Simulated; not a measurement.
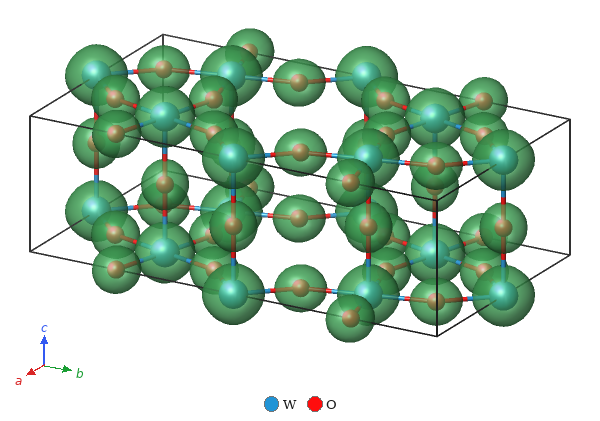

The picture shows: WO3. Isosurface of the valence electron density at 1.5 e/Å³ (green), seen at an oblique angle. Sticks mark near contacts.

Space group Cmmm; not relaxed (largest force 0.8 eV/Å); computed pressure about 11 GPa in this cell.

Method: DFT, PBE, plane-wave PAW, default files, scalar-relativistic, frozen cores.

Core electrons are frozen (PAW), and the valence fields are smoothed inside the atomic spheres.

```yaml
crystal:
  lattice:
    - [7.07906, 0.00000, 0.00000]
    - [0.00000, 12.64051, 0.00000]
    - [0.00000, 0.00000, 3.89900]
  atoms:
    - { symbol: W, position: [0.50000, 0.00000, 0.00000] }
    - { symbol: W, position: [0.00000, 0.50000, 0.00000] }
    - { symbol: W, position: [0.25000, 0.25000, 0.00000] }
    - { symbol: W, position: [0.75000, 0.75000, 0.00000] }
    - { symbol: W, position: [0.75000, 0.25000, 0.00000] }
    - { symbol: W, position: [0.25000, 0.75000, 0.00000] }
    - { symbol: O, position: [0.50000, 0.00000, 0.50000] }
    - { symbol: O, position: [0.00000, 0.50000, 0.50000] }
    - { symbol: O, position: [0.25000, 0.25000, 0.50000] }
    - { symbol: O, position: [0.75000, 0.75000, 0.50000] }
    - { symbol: O, position: [0.75000, 0.25000, 0.50000] }
    - { symbol: O, position: [0.25000, 0.75000, 0.50000] }
    - { symbol: O, position: [0.00000, 0.21157, 0.00000] }
    - { symbol: O, position: [0.50000, 0.71157, 0.00000] }
    - { symbol: O, position: [0.68265, 0.10578, 0.00000] }
    - { symbol: O, position: [0.18265, 0.60578, 0.00000] }
    - { symbol: O, position: [0.18265, 0.39422, 0.00000] }
    - { symbol: O, position: [0.68265, 0.89422, 0.00000] }
    - { symbol: O, position: [0.50000, 0.28843, 0.00000] }
    - { symbol: O, position: [0.00000, 0.78843, 0.00000] }
    - { symbol: O, position: [0.81735, 0.39422, 0.00000] }
    - { symbol: O, position: [0.31735, 0.89422, 0.00000] }
    - { symbol: O, position: [0.31735, 0.10578, 0.00000] }
    - { symbol: O, position: [0.81735, 0.60578, 0.00000] }
```

Q: Which contacts does the surface bridge?

A: At this value the density breaks into separate islands; it holds about 60 % of the electrons treated as valence (semicore included). It bridges none of the near contacts. It is pinched off along the shortest W–O (1.84 Å), W–O (1.88 Å) and W–O (1.95 Å) contacts. On the grid the lowest density along these lines, outside the cores, is 1.3 e/Å³ (W–O, 1.84 Å), 1.1 e/Å³ (W–O, 1.88 Å) and 0.95 e/Å³ (W–O, 1.95 Å).

Run time: the run behind this (12 atoms in its input) took 25 s on one thread of Intel Xeon Platinum 8259CL (Skylake/Cascade Lake), with a peak memory of 0.58 GiB. Launch command: `dft run input.yaml --threads 1 --pin off --max-ram 3072MiB --backend cpu --events-out ev --progress --plain --runs-dir out`. The host was shared, and the program was a development build.
